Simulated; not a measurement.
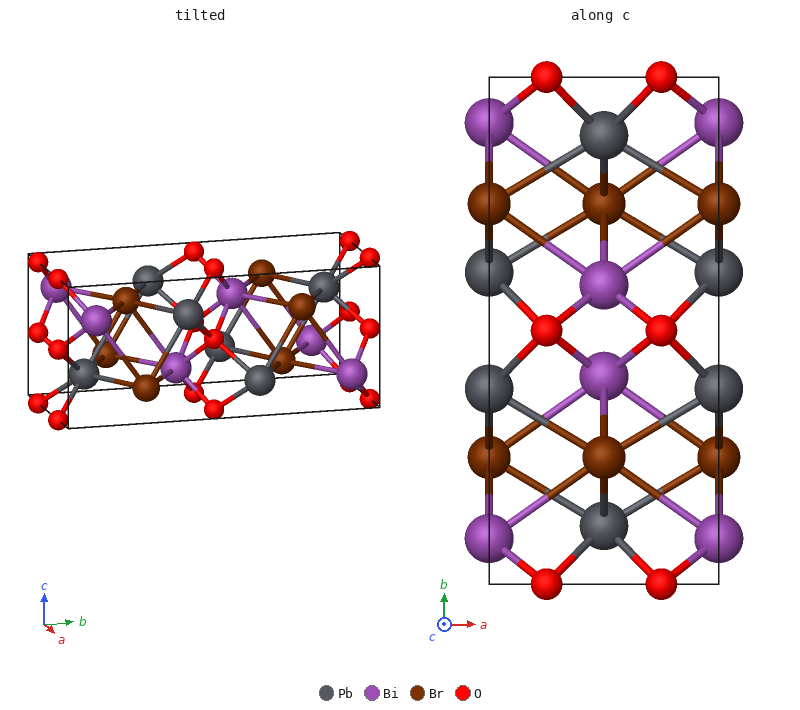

Crystal structure, ball-and-stick style, seen slightly off an axis and along the c axis. Lines trace the edges of the conventional unit cell. Cell: a = 5.67 Å, b = 12.51 Å, c = 5.61 Å, α = 90.00°, β = 90.00°, γ = 90.00°.

The model is a generated cell, made by putting these elements into a known structure type (the compound may or may not exist in this form); its atoms and cell weren't optimised. The program was used for an electronic-structure calculation on it.

**Explain the picture.**

The stoichiometry is BiPbBrO₂. The symmetry is that of Cmcm (No. 63), on a base-centred orthorhombic lattice. With Z = 4, the cell contains 4 Bi, 4 Pb, 4 Br, 8 O. Coordination numbers (contacts within bonding distance): Bi 8, Pb 8, Br 8 and O 4.

Method used: DFT, PAW plane waves, PBE. It ran with a 420 eV plane-wave basis, k-points about 0.24 Å⁻¹ apart, Fermi-Dirac smearing of 0.012 eV, no spin polarisation.

**Does it come out as a metal, or with a gap?**

A semiconductor at this level, with a gap of 1.70 eV on the k-mesh.

**How charged are the atoms, by the Bader scheme?**

Bi +1.71 e; Pb +1.28 e; Br -0.67 e; O -1.16 e.

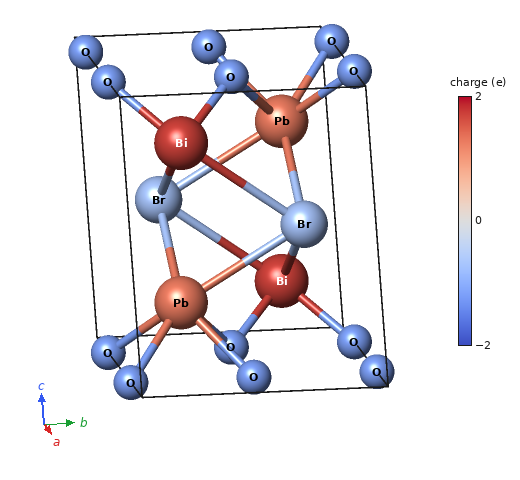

The atoms coloured by those charges. The run's cell of 10 atoms is drawn, so axes and origin can differ from the first picture.

**Does the calculation find this structure at rest?**

No. The largest force is 1.05 eV/Å. The pressure is 1.6 GPa, so the cell would expand. The stress isn't hydrostatic: its largest component is 2.5 GPa in size.

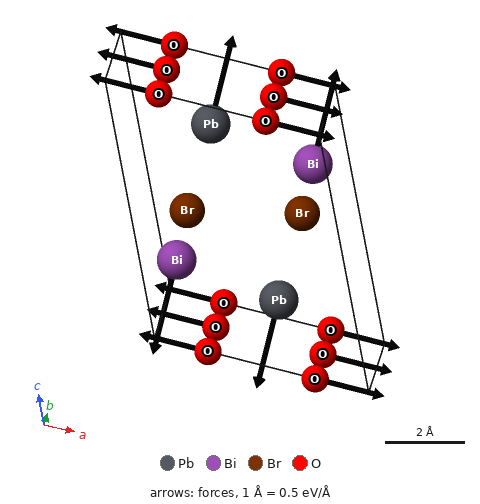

The forces as arrows. The run's cell of 10 atoms is drawn, so axes and origin can differ from the first picture.

Timing: the run behind this (10 atoms in its input) took 88 s on one thread (processor not recorded). The program was a development build.
